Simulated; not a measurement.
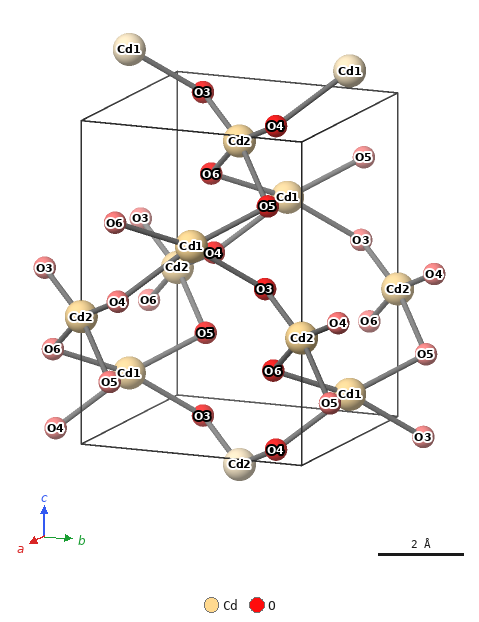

The structure as given in the input (ball-and-stick view of the cell 2 times as large as that of the calculation, set on its symmetry axes, seen slightly off an axis; neighbours outside the cell are drawn fainter; atoms are numbered from 1 in the order of the input).

**CdO₂: geometry relaxation**

The run: geometry relaxation of CdO₂ (I4₁, 6 atoms in the cell). Method and program: DFT PBE, scalar-relativistic, plane waves, PAW, no spin polarisation.

The structure was made by a generator; it need not be a known phase. It belongs to a series of runs on one base structure; here: random cell with space group I4_1 (No. 80). Figures and captions count atoms from 1; the log counts them from 0 in places.

Log
```
Engine: dft, x86_64-unknown-linux-gnu
Pseudopotentials: kind: paw
Pseudopotential: Cd, paw, valence charge 20, recommended cutoff 420 eV (normal), Cd.paw
Pseudopotential: O, paw, valence charge 6, recommended cutoff 420 eV (normal), O.paw
Functional definition: PBE
  parameter kappa = 0.804
  parameter beta = 0.06672455060314922
  exchange = pbe_x(kappa = kappa, mu = beta*pi^2/3)
  correlation = pbe_c(beta = beta)
Crystal: 6 atoms, lattice volume = 126.295 Å³
Basis set: ecut = 420 eV, 2485 PW (Γ), exchange–correlation on 80×80×80 points (8 copies of the dense FFT grid, shifted against one another)
Bands: 39, of which v1, the nominal top of the filled ones, is band 32 counted from 1 (31 counted from 0)
Symmetry: 4 space group operations
Space group: I41 (ITA 80), of the structure as read, at distance tolerance 5.0e-5 Å
k-points: 144 of 1000 (time reversal used)
Non-local potential: Cd, projectors of the file, l = 0: 3, l = 1: 2, l = 2: 2, l = 3: 1
Non-local potential: O, projectors of the file, l = 0: 2, l = 1: 2, l = 2: 1
PAW form: soft (Blöchl's): semilocal exchange-correlation on the pseudo side does not see the compensation charge
PAW one-centre angular grid: Cd, 590 points (default); XC on 64 Gauss nodes
PAW one-centre angular grid: O, 110 points (default); XC on 64 Gauss nodes
Initial density: superposition of atomic densities (neutral atoms: chi_scale 0, normalization atom), corrected by the library's trained network
Initial wavefunctions: pseudopotential atomic-orbital guess
Functional: x = pbe(κ = 0.804, μ = 0.2195149727645171), c = pbe(β = 0.06672455060314922)
SCF iter   1: F=—  HF=-18767.456941 eV  |F-HF|=—  |Δ(HF+E_count)|=         —  Δρ=8.23e-3  dr2=3.33e-2  ethr=1.77e-3  ⟨swp⟩=5.9  Hψ=21445  notcnv=0  defer=20
preconditioner: auto → LDOS  [metal: Δε(μ)=0.010 eV  Ē_g=11.091 eV  σ=0.100 eV  W_gap=0.06  n_scr=26 (ndim 8)  ℏωp=22.9 eV  f_vac=0.359  D(μ)=3.05/eV (n_scr^D=14)  β→1.0]
SCF iter   2: F=—  HF=-18767.451681 eV  |F-HF|=—  |Δ(HF+E_count)|=   5.26e-3  Δρ=4.00e-3  dr2=9.61e-3  ethr=5.21e-5  ⟨swp⟩=2.0  Hψ=10866  notcnv=0  defer=238
SCF iter   3: F=—  HF=-18767.449233 eV  |F-HF|=—  |Δ(HF+E_count)|=   2.45e-3  Δρ=7.15e-4  dr2=5.05e-4  ethr=1.50e-5  ⟨swp⟩=2.0  Hψ=8712  notcnv=0  defer=238
SCF iter   4: F=—  HF=-18767.449116 eV  |F-HF|=—  |Δ(HF+E_count)|=   1.17e-4  Δρ=2.09e-4  dr2=3.78e-5  ethr=7.89e-7  ⟨swp⟩=2.0  Hψ=9535  notcnv=0  defer=238
SCF iter   5: F=—  HF=-18767.449141 eV  |F-HF|=—  |Δ(HF+E_count)|=   2.40e-5  Δρ=3.55e-5  dr2=1.20e-6  ethr=5.91e-8  ⟨swp⟩=2.0  Hψ=9199  notcnv=0  defer=238
SCF iter   6: F=-18767.449141 eV  HF=-18767.449141 eV  |F-HF|=1.01e-9  |Δ(HF+E_count)|=   4.94e-7  Δρ=6.91e-6  dr2=4.44e-8  ethr=1.56e-10  ⟨swp⟩=9.6  Hψ=23807  notcnv=0
SCF 1 converged in 6 iterations: F = -18767.449141 eV  dr2 = 4.44e-8
  greatest PAW one-centre occupation: 1.000 electrons in one spin orbital (limit 2), on the Cd atom at site 1 (counted from 0), in its partial waves of l = 0
relax step   1: F+E_penalty+E_count = -18767.44914101 eV  Δ(F+E_penalty+E_count) = +0.000e0 eV  max|allowed force component| = 7.943e-2 eV/Å  Δτ_max = 0.0000 Å  P = +0.108 GPa  Ω = 126.295 Å³  (6 SCF iters, dr2 threshold 1.00e-7 eV, accepted)
Crystal: 6 atoms, lattice volume = 126.930 Å³
Basis set: ecut = 420 eV, 2493 PW (Γ), exchange–correlation on 80×80×80 points (8 copies of the dense FFT grid, shifted against one another)
Initial density: handed on by an earlier stage of this run
Initial wavefunctions: those handed on with the density
iter 1 solved again at ethr=4.69e-6 eV; its pass at ethr=3.10e-3 eV (dr2=3.00e-3 eV) is discarded
SCF iter   1: F=—  HF=-18767.452732 eV  |F-HF|=—  |Δ(HF+E_count)|=         —  Δρ=2.58e-3  dr2=2.66e-3  ethr=4.69e-6  ⟨swp⟩=2.2  Hψ=24120  notcnv=0
preconditioner: auto → LDOS  [metal: Δε(μ)=0.001 eV  Ē_g=11.045 eV  σ=0.100 eV  W_gap=0.00  n_scr=26 (ndim 8)  ℏωp=22.8 eV  f_vac=0.366  D(μ)=3.46/eV (n_scr^D=18)  β→1.0]
SCF iter   2: F=—  HF=-18767.452142 eV  |F-HF|=—  |Δ(HF+E_count)|=   5.90e-4  Δρ=9.37e-4  dr2=4.04e-4  ethr=4.15e-6  ⟨swp⟩=2.0  Hψ=9092  notcnv=0
SCF iter   3: F=—  HF=-18767.452002 eV  |F-HF|=—  |Δ(HF+E_count)|=   1.41e-4  Δρ=9.97e-5  dr2=5.46e-6  ethr=6.31e-7  ⟨swp⟩=2.0  Hψ=9079  notcnv=0
SCF iter   4: F=-18767.452002 eV  HF=-18767.452002 eV  |F-HF|=2.46e-7  |Δ(HF+E_count)|=   1.71e-7  Δρ=2.21e-5  dr2=4.22e-7  ethr=9.37e-10  ⟨swp⟩=5.9  Hψ=22726  notcnv=0
SCF 2 converged in 4 iterations: F = -18767.452002 eV  dr2 = 4.22e-7
relax step   2: F+E_penalty+E_count = -18767.45200153 eV  Δ(F+E_penalty+E_count) = -2.861e-3 eV  max|allowed force component| = 3.627e-2 eV/Å  Δτ_max = 0.0099 Å  P = +0.062 GPa  Ω = 126.930 Å³  energy of the carried Pulay correction = -1.591e-3 eV  (4 SCF iters, dr2 threshold 6.00e-7 eV, accepted)
Crystal: 6 atoms, lattice volume = 127.468 Å³
iter 1 solved again at ethr=4.24e-6 eV; its pass at ethr=3.10e-3 eV (dr2=2.72e-3 eV) is discarded
SCF iter   1: F=—  HF=-18767.452865 eV  |F-HF|=—  |Δ(HF+E_count)|=         —  Δρ=2.47e-3  dr2=2.38e-3  ethr=4.24e-6  ⟨swp⟩=2.0  Hψ=24379  notcnv=0
preconditioner: auto → LDOS  [metal: Δε(μ)=0.005 eV  Ē_g=11.042 eV  σ=0.100 eV  W_gap=0.03  n_scr=26 (ndim 8)  ℏωp=22.8 eV  f_vac=0.368  D(μ)=3.56/eV (n_scr^D=26)  β→1.0]
SCF iter   2: F=—  HF=-18767.452333 eV  |F-HF|=—  |Δ(HF+E_count)|=   5.32e-4  Δρ=8.99e-4  dr2=3.69e-4  ethr=3.72e-6  ⟨swp⟩=2.0  Hψ=9092  notcnv=0
SCF iter   3: F=—  HF=-18767.452208 eV  |F-HF|=—  |Δ(HF+E_count)|=   1.25e-4  Δρ=9.39e-5  dr2=5.51e-6  ethr=5.77e-7  ⟨swp⟩=2.0  Hψ=9086  notcnv=0
SCF iter   4: F=—  HF=-18767.452209 eV  |F-HF|=—  |Δ(HF+E_count)|=   2.54e-7  Δρ=2.51e-5  dr2=6.43e-7  ethr=7.60e-10  ⟨swp⟩=6.1  Hψ=22664  notcnv=0
SCF iter   5: F=-18767.452209 eV  HF=-18767.452209 eV  |F-HF|=2.94e-8  |Δ(HF+E_count)|=   8.42e-8  Δρ=7.52e-6  dr2=4.99e-8  ethr=7.60e-10  ⟨swp⟩=5.0  Hψ=20992  notcnv=0
SCF 3 converged in 5 iterations: F = -18767.452209 eV  dr2 = 4.99e-8
relax step   3: F+E_penalty+E_count = -18767.45220862 eV  Δ(F+E_penalty+E_count) = -2.071e-4 eV  max|allowed force component| = 1.750e-3 eV/Å  Δτ_max = 0.0092 Å  P = -0.006 GPa  Ω = 127.468 Å³  energy of the carried Pulay correction = -2.931e-3 eV  (5 SCF iters, dr2 threshold 4.87e-7 eV, accepted)
Initial wavefunctions: pseudopotential atomic-orbital guess (no wavefunctions were taken with the density)
iter 1 solved again at ethr=2.50e-7 eV; its pass at ethr=3.10e-3 eV (dr2=1.60e-4 eV) is discarded
SCF iter   1: F=—  HF=-18767.454491 eV  |F-HF|=—  |Δ(HF+E_count)|=         —  Δρ=6.89e-5  dr2=7.30e-7  ethr=2.50e-7  ⟨swp⟩=3.0  Hψ=35629  notcnv=0
preconditioner: auto → LDOS  [metal: Δε(μ)=0.005 eV  Ē_g=11.047 eV  σ=0.100 eV  W_gap=0.03  n_scr=26 (ndim 8)  ℏωp=22.8 eV  f_vac=0.367  D(μ)=3.49/eV (n_scr^D=18)  β→1.0]
SCF iter   2: F=—  HF=-18767.454699 eV  |F-HF|=—  |Δ(HF+E_count)|=   2.08e-4  Δρ=1.74e-5  dr2=2.03e-7  ethr=1.14e-9  ⟨swp⟩=2.0  Hψ=9986  notcnv=0
SCF iter   3: F=—  HF=-18767.454698 eV  |F-HF|=—  |Δ(HF+E_count)|=   1.68e-7  Δρ=3.09e-6  dr2=6.91e-9  ethr=3.16e-10  ⟨swp⟩=2.1  Hψ=8927  notcnv=0
SCF iter   4: F=—  HF=-18767.454698 eV  |F-HF|=—  |Δ(HF+E_count)|=   1.06e-7  Δρ=1.65e-6  dr2=2.49e-9  ethr=1.08e-11  ⟨swp⟩=2.0  Hψ=9957  notcnv=0
SCF iter   5: F=—  HF=-18767.454698 eV  |F-HF|=—  |Δ(HF+E_count)|=  2.18e-10  Δρ=2.95e-7  dr2=9.30e-11  ethr=3.89e-12  ⟨swp⟩=2.0  Hψ=8975  notcnv=0
SCF iter   6: F=-18767.454698 eV  HF=-18767.454698 eV  |F-HF|=7.28e-12  |Δ(HF+E_count)|=  7.28e-11  Δρ=6.72e-8  dr2=3.82e-12  ethr=1.00e-12  ⟨swp⟩=4.0  Hψ=17919  notcnv=0
SCF 4 converged in 6 iterations: F = -18767.454698 eV  dr2 = 3.82e-12
relax step   4: F+E_penalty+E_count = -18767.45469845 eV  Δ(F+E_penalty+E_count) = -2.490e-3 eV  max|allowed force component| = 1.802e-3 eV/Å  Δτ_max = 0.0000 Å  P = +0.029 GPa  Ω = 127.468 Å³  stress off target by 4.33e-2 GPa  SCF on the basis re-selected at this cell (its energy is not comparable with the rows above)  (6 SCF iters)
```

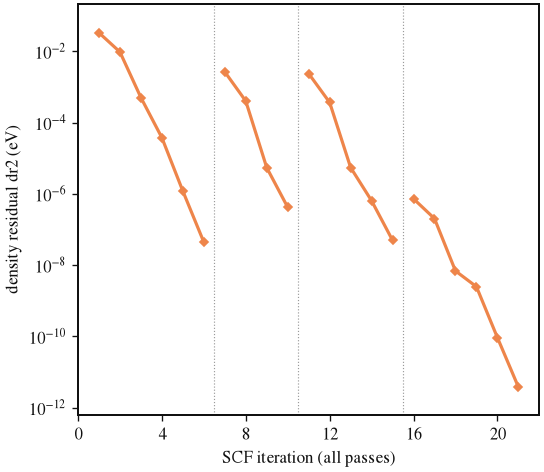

Convergence of the self-consistent field: density residual dr2 against the SCF iteration. The dotted lines part the SCF passes of the relaxation: geometry steps, rejected trials and re-solves on a re-selected basis. The passes take 6, 4, 5 and 6 iterations.

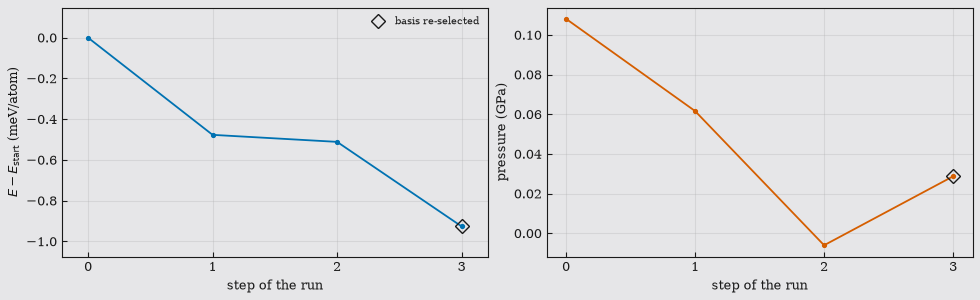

Progress of the relaxation, step by step (the first geometry is step 0 here and step 1 in the log).

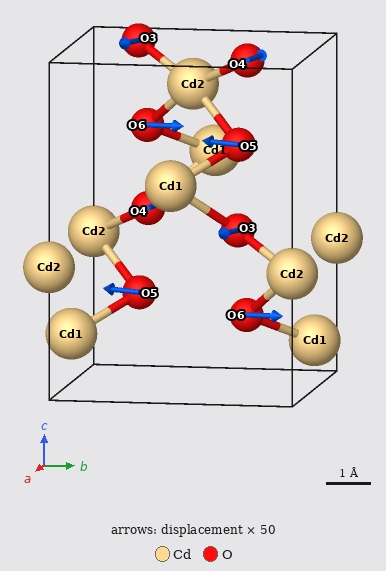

The starting structure with the displacements (without the part carried along by the change of the cell) as blue arrows, magnified 50 times (ball-and-stick view of the cell 2 times as large as that of the calculation, set on its symmetry axes, seen slightly off an axis). After 2 geometry steps the energy has fallen by 0.5 meV per atom. Largest force component: 0.079 eV/Å at the start, 0.0018 eV/Å at the end. Pressure: 0.11 GPa at the start and 0.03 GPa at the end. The largest moves relative to the cell, 0.019 Å, are those of O3, O4, O5 and O6. By element the largest moves are O 0.019 Å, Cd 0.001 Å. The drawn cell changes as follows: a = b 5.677 → 5.679 Å (0.0 %), c 7.837 → 7.904 Å (+0.8 %); the volume changes by +0.9 %. Among the contacts that change: Cd1–O3 2.209 → 2.200 Å. The space group stays I4_1 (No. 80). A last SCF at the same geometry on a re-selected plane-wave basis shifts the energy by −0.4 meV per atom. (Atoms are counted from 1 in the order of the input.)

```
basis re-selected at this cell: Δ(F+E_penalty+E_count) = -2.490e-3 eV, ΔP = +0.035 GPa vs the last step (what re-selecting the basis moved, of the pressure what is left beyond the Pulay correction that the steps carried, after the strain that the cell walked since its last selection, with what the two solves' SCF thresholds leave and, on support functions, any second-order correction that the steps lacked; it is no measure of the basis error at this ecutwfc). This SCF's stress stands 4.33e-2 GPa from its target on what of the cell is left free (relax.cell.stress_tol is 5.00e-2 GPa) and its largest allowed force component is 1.80e-3 eV/Å (relax.f_tol is 1.00e-2 eV/Å): within both
SCF converged after 6 iterations
Free energy (F): -18767.454698 eV
Harris-Foulkes:  -18767.454698 eV  (|F-HF|=7.28e-12)
Internal energy: -18767.437247 eV  (E = F + TS)
E sigma→0 (E₀):  -18767.445973 eV
Entropy (-TS):   -0.017452 eV (-2.909 meV/atom)
Fermi energy:    3.343796 eV
--- Per-component energies (eV) ---
  E_band       = -1273.496688
  E_kinetic    = 1689.930755
  E_local      = -11116.697559  (includes V_loc(G=0)·N_el)
  E_nonlocal   = 262.610396
  E_hartree    = 4959.803234
  E_xc         = -641.706209
  E_vxc        = -810.313696  (∫ρ·V_xc dr)
  E_paw        = -8794.631131  (= ΣΔE_a)
  E_vpaw       = -1218.641922  (= ΣTr[D̂ρ^β])
  E_aug_tail   = 0.009055  (compensation charges beyond the density's cutoff)
  E_ewald      = -5126.755788
  E_smearing   = -0.017452  (= −TS)
  E_closure    = 0.000000  (closes the sum)
  Σ components = -18767.454698   (vs F -18767.454698, Δ=0.00e0)
--- Forces (eV/Å), atoms counted from 1 ---
  atom   1  Cd     0.00000000     0.00000000    -0.00071545
  atom   2  Cd     0.00000000     0.00000000    -0.00071545
  atom   3  O      0.00152446    -0.00180196     0.00035847
  atom   4  O     -0.00152446     0.00180196     0.00035847
  atom   5  O     -0.00180196    -0.00152446     0.00035847
  atom   6  O      0.00180196     0.00152446     0.00035847
  max |Σ_I F_I| component: 2.97e-6 eV/Å
--- Stress (GPa, compression-positive) ---
        0.043313       0.000000       0.000000
       -0.000000       0.043313       0.000000
        0.000000       0.000000      -0.000387
  P = ⅓ Tr σ = 0.0287 GPa (0.287 kbar)
--- Band table (eV; the first three rows and the last of 144) ---
  k-point 0: bands = ["-98.0402", "-98.0399", "-59.2631", "-59.2631", "-59.0768", "-59.0739", "-59.0252", "-59.0252", "-15.3405", "-13.7833", "-13.7833", "-11.7759", "-5.1460", "-4.2769", "-4.2378", "-4.2378", "-4.1334", "-4.0517", "-3.9895", "-3.8971", "-3.8971", "-3.7651", "-1.0284", "0.1176", "0.1585", "0.1585", "0.7092", "1.0857", "1.4496", "2.1328", "2.1328", "3.5988", "3.5988", "4.8153", "6.2693", "8.7023", "8.7023", "9.4479", "10.9849"]
  k-point 1: bands = ["-98.0402", "-98.0399", "-59.2631", "-59.2631", "-59.0767", "-59.0740", "-59.0252", "-59.0252", "-15.3273", "-13.8023", "-13.7781", "-11.7865", "-5.1141", "-4.2847", "-4.2501", "-4.2378", "-4.1275", "-4.0599", "-3.9794", "-3.9003", "-3.8780", "-3.7541", "-1.0751", "-0.1553", "0.1824", "0.3479", "0.7596", "1.0914", "1.4601", "2.1241", "2.1511", "3.5446", "3.5953", "4.9490", "6.2737", "8.5794", "8.6666", "9.5649", "10.9901"]
  k-point 2: bands = ["-98.0402", "-98.0399", "-59.2631", "-59.2631", "-59.0765", "-59.0742", "-59.0252", "-59.0252", "-15.2912", "-13.8531", "-13.7643", "-11.8144", "-5.0254", "-4.3059", "-4.2710", "-4.2435", "-4.1132", "-4.0807", "-3.9602", "-3.9133", "-3.8269", "-3.7214", "-1.1990", "-0.4634", "0.2495", "0.4294", "0.9195", "1.0559", "1.5328", "2.1151", "2.1972", "3.3972", "3.5864", "5.3102", "6.2866", "8.3221", "8.5801", "9.7362", "10.8140"]
  k-point 143: bands = ["-98.0401", "-98.0401", "-59.2647", "-59.2615", "-59.0753", "-59.0753", "-59.0274", "-59.0230", "-15.0245", "-13.9457", "-13.9457", "-11.9998", "-4.3312", "-4.3312", "-4.2958", "-4.2246", "-4.0579", "-4.0579", "-3.9125", "-3.9125", "-3.8988", "-3.7841", "-2.1223", "-0.3044", "-0.3044", "1.3897", "1.3916", "1.8409", "1.8409", "2.0145", "2.2779", "2.7287", "2.7287", "6.3827", "6.3850", "6.5567", "6.5567", "10.8337", "10.8337"]
--- Relaxed structure (3 steps of the walk, 3 accepted, 1 SCFs on fresh bases) ---
  F+E_penalty+E_count = -18767.45469845 eV   max|allowed force component| = 1.802e-3 eV/Å   (the final SCF, on the basis selected at the relaxed cell)
  cell:  # Å, volume = 127.4685 Å³
    - [-2.8396778952017847, 2.8396778952017847, 3.9518873802278796]
    - [2.8396778952017847, -2.8396778952017847, 3.9518873802278796]
    - [2.8396778952017847, 2.8396778952017847, -3.9518873802278796]
  atoms:
    - { symbol: Cd, position: [0.14399003558687626, 0.6439900355868763, 0.5] }
    - { symbol: Cd, position: [0.39399003558687623, 0.39399003558687623, -6.36597676003739e-21] }
    - { symbol: O, position: [0.2256896209699209, 0.265571249502182, 0.5054165492589792] }
    - { symbol: O, position: [0.7601547002432028, 0.7202730717109417, 0.4945834507410207] }
    - { symbol: O, position: [0.4702730717109418, 0.4756896209699209, 0.46011837146773893] }
    - { symbol: O, position: [0.015571249502181916, 0.010154700243202752, 0.539881628532261] }
```

Trajectory as extended XYZ (Å, eV, eV/Å), 4 frames, from step=1 to step=4
```
6
Lattice="-2.8385 2.8385 3.9187 2.8385 -2.8385 3.9187 2.8385 2.8385 -3.9187" Properties=species:S:1:pos:R:3:forces:R:3 step=1 energy=-18767.44914 pressure_GPa=0.11
Cd    2.8385    0.0000    1.1297    0.0000   0.0000  -0.0192
Cd    0.0000    0.0000    3.0891    0.0000   0.0000  -0.0192
O     1.5298    1.3268   -0.0561    0.0794  -0.0130   0.0095
O     1.3088    1.5117    3.8626   -0.0794   0.0130   0.0095
O     1.3268    1.3088    1.9032   -0.0130  -0.0794   0.0095
O     1.5117    1.5298   -2.0154    0.0130   0.0794   0.0095
6
Lattice="-2.8397 2.8397 3.9352 2.8397 -2.8397 3.9352 2.8397 2.8397 -3.9352" Properties=species:S:1:pos:R:3:forces:R:3 step=2 energy=-18767.45200 pressure_GPa=0.06
Cd    2.8397    0.0000    1.1336    0.0000   0.0000  -0.0131
Cd    0.0000    0.0000    3.1012    0.0000   0.0000  -0.0131
O     1.5401    1.3259   -0.0559    0.0363  -0.0136   0.0068
O     1.2995    1.5137    3.8794   -0.0363   0.0136   0.0068
O     1.3259    1.2995    1.9117   -0.0136  -0.0363   0.0068
O     1.5137    1.5401   -2.0235    0.0136   0.0363   0.0068
6
Lattice="-2.8397 2.8397 3.9519 2.8397 -2.8397 3.9519 2.8397 2.8397 -3.9519" Properties=species:S:1:pos:R:3:forces:R:3 step=3 energy=-18767.45221 pressure_GPa=-0.01
Cd    2.8397    0.0000    1.1381    0.0000   0.0000  -0.0004
Cd    0.0000    0.0000    3.1140    0.0000   0.0000  -0.0004
O     1.5485    1.3220   -0.0559    0.0014  -0.0018   0.0003
O     1.2912    1.5177    3.8959   -0.0014   0.0018   0.0003
O     1.3220    1.2912    1.9200   -0.0018  -0.0014   0.0003
O     1.5177    1.5485   -2.0319    0.0018   0.0014   0.0003
6
Lattice="-2.8397 2.8397 3.9519 2.8397 -2.8397 3.9519 2.8397 2.8397 -3.9519" Properties=species:S:1:pos:R:3:forces:R:3 step=4 energy=-18767.45470 pressure_GPa=0.03
Cd    2.8397    0.0000    1.1381    0.0000   0.0000  -0.0007
Cd    0.0000    0.0000    3.1140    0.0000   0.0000  -0.0007
O     1.5485    1.3220   -0.0559    0.0015  -0.0018   0.0004
O     1.2912    1.5177    3.8959   -0.0015   0.0018   0.0004
O     1.3220    1.2912    1.9200   -0.0018  -0.0015   0.0004
O     1.5177    1.5485   -2.0319    0.0018   0.0015   0.0004
```

The run was set up as follows.

Input
```yaml
crystal:
  lattice:
    - [-2.8385331724, 2.8385331724, 3.9186506195]
    - [2.8385331724, -2.8385331724, 3.9186506195]
    - [2.8385331724, 2.8385331724, -3.9186506195]
  atoms:
    - { symbol: Cd, position: [0.1441497798, 0.6441497798, 0.5] }
    - { symbol: Cd, position: [0.3941497798, 0.3941497798, 0.0] }
    - { symbol: O, position: [0.2265599628, 0.262305088, 0.5031804738] }
    - { symbol: O, position: [0.7591246142, 0.723379489, 0.4968195262] }
    - { symbol: O, position: [0.473379489, 0.4765599628, 0.4642548748] }
    - { symbol: O, position: [0.012305088, 0.0091246142, 0.5357451252] }
basis:
  ecutwfc: 420
kpoints:
  mp_grid: { grid: [10, 10, 10] }
hamiltonian:
  xc: pbe
scf:
  occupations: { method: gaussian, width: 0.1 }
output:
  forces: true
  stress: true
  eigenvalues: true
relax:
  adjacent_minimum: "off"
  f_tol: 0.01
  max_steps: 80
  cell: { stress_tol: 0.05 }
```

Launch command:
```bash
dft run input.yaml --threads 1 --pin off --max-ram 2560MiB --backend cpu --events-out ev --progress --plain --runs-dir out
```

Results in brief

```json
{"quantity": "outcome", "value": "converged"}
{"quantity": "space group (tolerance 0.01 Å)", "value": "I4₁ (80)"}
{"quantity": "electrons treated", "value": "64"}
{"quantity": "free energy", "value": "−18767.4547 eV"}
{"quantity": "Fermi energy", "value": "3.344 eV"}
{"quantity": "gap on the k-point mesh", "value": "none (metallic)"}
{"quantity": "pressure", "value": "0.03 GPa"}
{"quantity": "final volume", "value": "127.47 Å³"}
{"quantity": "largest force (length of the vector) at the end", "value": "0.002 eV/Å"}
{"quantity": "final cell", "value": "a = 5.634 Å, b = 5.634 Å, c = 5.634 Å, α = 119.47°, β = 119.47°, γ = 90.92°"}
{"quantity": "hardware", "value": "1 thread of an x86-64 CPU, shared host"}
{"quantity": "wall time", "value": "8.8 min"}
{"quantity": "peak memory", "value": "0.77 GiB"}
```
